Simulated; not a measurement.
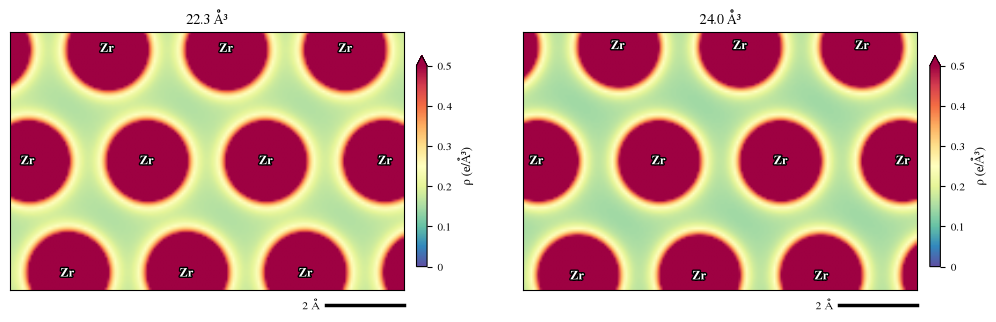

Zr. The valence pseudo-density of cells scaled evenly to different volumes (given per atom above each panel), on the (001) plane of each (indices in the axes of the cell below), at one length scale and on one colour scale.

These are results of DFT, PBE, PAW with the program's default frozen-core files, scalar-relativistic, not measurements.

Core electrons are frozen (PAW), and the valence fields are smoothed inside the atomic spheres.

The largest cell:

```yaml
crystal:
  lattice:
    - [-1.81674, 1.81674, 1.81674]
    - [1.81674, -1.81674, 1.81674]
    - [1.81674, 1.81674, -1.81674]
  atoms:
    - { symbol: Zr, position: [0.00000, 0.00000, 0.00000] }
```

| volume (Å³/atom) | Zr–Zr contact in the plane (Å) | ρ at its midpoint (e/Å³) | pressure (GPa) | 
| --- | --- | --- | --- |
| 22.27 | 3.070 | 0.187 | 2.3 | 
| 22.84 | 3.096 | ? | ? | 
| 23.99 | 3.147 | 0.170 | −4.0 | 

Question: Estimate the missing row, and compare with the calculation.

Answer: Over the known rows ln ρ falls by 1.24 per Å of Zr–Zr distance (the line through the two), which gives 0.181 e/Å³ at 3.096 Å; the calculation gives 0.181 e/Å³. For the pressure, a straight line in volume between the neighbouring rows gives 0.2 GPa; the calculation gives 0.0.

Time and hardware: 3 timed runs behind this needed 3.4 to 9.3 s of wall time each, on one thread of AMD EPYC 7R43 (Zen 3). Launch command: `dft run input.yaml --threads 1 --pin off --max-ram 2048MiB --backend cpu --events-out ev --progress --plain --runs-dir out`. The hosts were shared with other jobs. The program was a development build.
